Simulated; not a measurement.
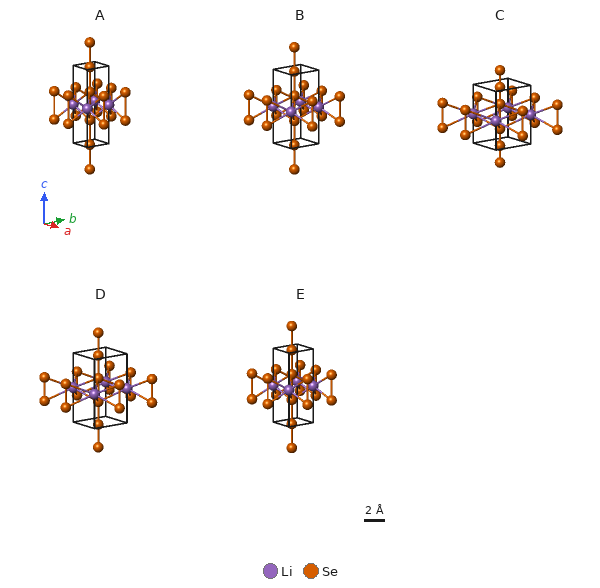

5 geometries from one relaxation of solid LiSe3 (a generated structure, set up in P-6m2) (coarse preliminary run), in shuffled order. Style: ball-and-stick. Shown: the cell of the calculation, slightly off an axis.

Level of theory: DFT PBE, scalar-relativistic, plane waves, PAW. Settings: plane-wave cutoff 420 eV; k-point mesh 3 × 3 × 4; occupations gaussian; smearing width 0.1 eV; no spin polarisation; cell and atoms relaxed; force threshold 0.04 eV/Å; at most 70 steps.

**Order the frames from highest to lowest energy.**

C, D, B, E, A. They are steps 0, 4, 7, 9, 18, at +3905 meV per atom, +404 meV per atom, +149 meV per atom, +75.2 meV per atom relative to the last. The largest moves relative to the cell, 0.24 Å, are those of Se atoms. Li stays in place. The drawn cell changes as follows: a = b 5.838 → 3.616 Å (−38.1 %), c 5.966 → 7.899 Å (+32.4 %); the volume changes by −49.2 %. Among the contacts that change: Li–Se 3.602 → 2.537 Å, Se–Se 1.713 → 2.509 Å, Se–Se 2.541 → 2.882 Å. The space group stays P-6m2 (No. 187). Over 14 accepted moves (18 points after the start) the energy falls by 3905 meV per atom. The largest force component goes from 28 to 0.0064 eV/Å. Pressure: 32.54 GPa at the start and 0.10 GPa at the end. The line search rejected the trial steps at points 12, 14 of the run, counted from 0. At 2 points the geometry stayed and the basis and grid were re-selected for the new cell (energy shift of 11.4 meV per atom at most each time). Cost: 74 s on 1 thread of AMD EPYC 7B13 (Zen 3), on a shared host, peak memory 0.44 GiB.
